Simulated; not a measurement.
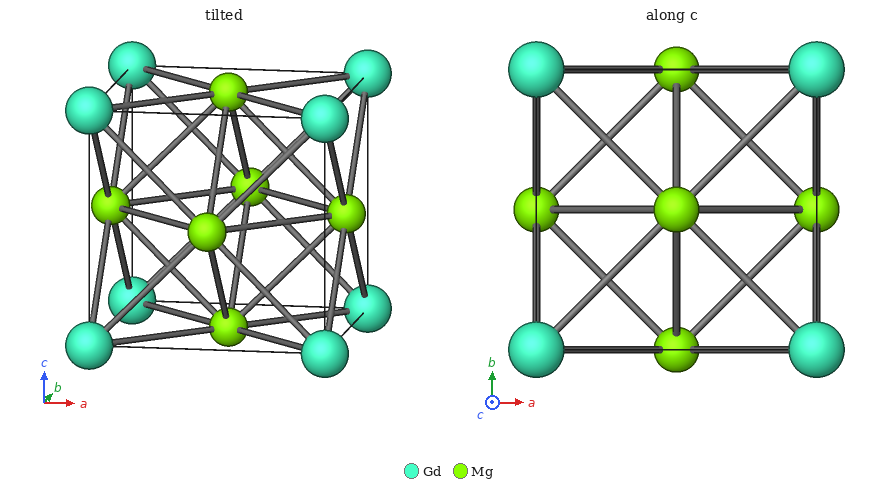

An orthographic ball-and-stick view of the structure, slightly off an axis and along the c axis. Thin lines show the conventional unit cell, with boundary atoms drawn in all their periodic places.

GdMg3, Cu₃Au (L1₂) type, space group Pm-3m (No. 221), a = 4.693 Å, b = 4.693 Å, c = 4.693 Å, α = 90.00°, β = 90.00°, γ = 90.00°. Its origin is a structure type filled with these elements by a generator (whether the compound takes this form wasn't checked). Earlier steps of the study, as a rule a relaxation of our own, may have changed the cell and positions, so they can lie some per cent off the listed ones. The program was used for an electronic-structure calculation on it.

This one geometry was computed with an electronic-structure code (DFT, plane waves, PAW) at four levels of theory: r2SCAN, PBEsol, LDA and PBE.

Which level gives the highest pressure at this volume, and what does that say about its equilibrium volume?

Answer. Highest: r2SCAN (-0.3 GPa) and PBE (0.0 GPa), which points to the largest equilibrium volume. Lowest, with the smallest volume: LDA (-2.6 GPa). Levels within 0.5 GPa of each other can't be told apart.

How does the band gap change with the level of theory?

Answer. All levels give a metal.

Collect the results in a table.

Answer.
| level | cutoff (eV) | k-mesh of the run's cell | gap (eV) | pressure (GPa) | absolute moment (μB/atom) |
| --- | --- | --- | --- | --- | --- |
| r2SCAN | 500 | 8×8×4 | metal | -0.3 | 2.47 |
| PBEsol | 420 | 8×8×4 | metal | -1.1 | 2.12 |
| LDA | 420 | 8×8×4 | metal | -2.6 | 2.04 |
| PBE | 420 | 8×8×4 | metal | 0.0 | 2.15 |

Gaps are taken on the k-mesh, the band path or extra points of each run.

Time and hardware: 4 timed runs behind this (inputs of 8 atoms) needed 18 s to 2.2 min of wall time each, on 2 threads of Arm Neoverse V2. For example: PBEsol single point, 18 s; LDA single point, 27 s; r2SCAN single point, 51 s. Launch command: `dft run input.yaml --threads 2 --pin off --max-ram 2662MiB --backend cpu --events-out ev --progress --plain --runs-dir out`. Each time covers all that its run computed. The hosts were shared, so the times are rough. The program was a development build.
